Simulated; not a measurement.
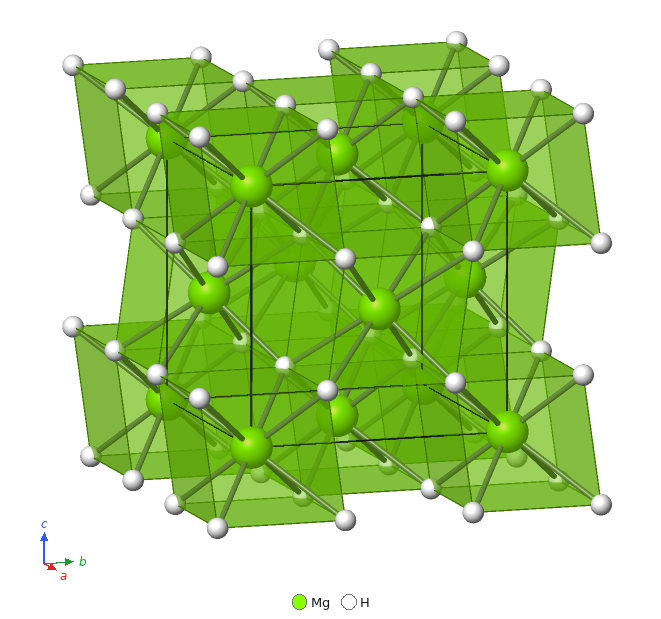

View slightly off an axis, drawn as a polyhedral model. The conventional unit cell is drawn as a box. Some atoms of the next cells are drawn as well. Cell: a = 4.81 Å, b = 4.80 Å, c = 4.74 Å, α = 90.00°, β = 90.00°, γ = 90.00°.

Origin of the cell: a structure type filled with these elements by a generator (whether the compound takes this form wasn't checked). Earlier steps of the study may have refined or changed the cell and positions. A calculation with the program used it as input.

**What is this?**

Its composition is MgH2. Symmetry: Cmce (No. 64), base-centred orthorhombic lattice. Counting shared atoms by their share gives 4 Mg, 8 H, or 12 atoms. The polyhedra are MgH8 cubes; they share edges. The coordination shell of Mg holds eight H in a distorted cubic arrangement at about 2.0 to 2.2 Å. About every H there are four Mg in a distorted tetrahedral arrangement at about 2.0 to 2.2 Å. The bonds build a three-dimensional framework.

The numbers come from DFT PBE, scalar-relativistic, plane waves, PAW, using plane-wave cutoff 420 eV, k-points about 0.17 Å⁻¹ apart, Gaussian smearing of 0.1 eV, no spin polarisation.

**Metal or not?**

No gap: in this calculation bands cross the Fermi level.

**Predict the Bader charges.**

Mg +1.67 e; H -0.84 e.

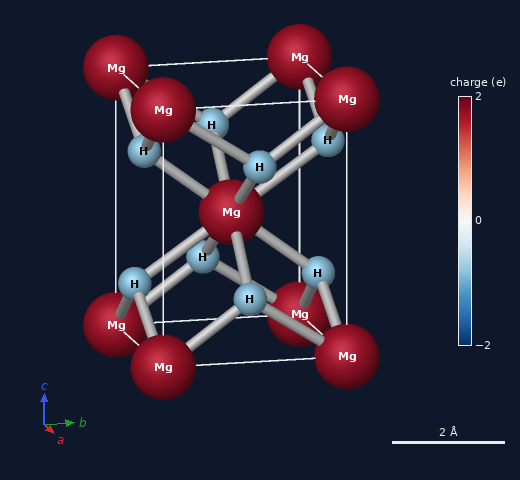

The atoms coloured by those charges. The run's cell of 6 atoms is drawn, so axes and origin can differ from the first picture.

**Is this the optimised geometry for these settings?**

Yes. All forces vanish to within 0.01 eV/Å. The pressure is 0.0 GPa, close to zero.

The PBE single point behind this (6 atoms in its input) took 45 s of wall time on one thread of Intel Xeon Platinum 8488C (Sapphire Rapids), with a peak memory of 0.64 GiB. The command was `dft run input.yaml --threads 1 --pin off --max-ram 2560MiB --backend cpu --events-out ev --progress --plain --runs-dir out`. The host was shared, so the time is rough. The program was a development build.
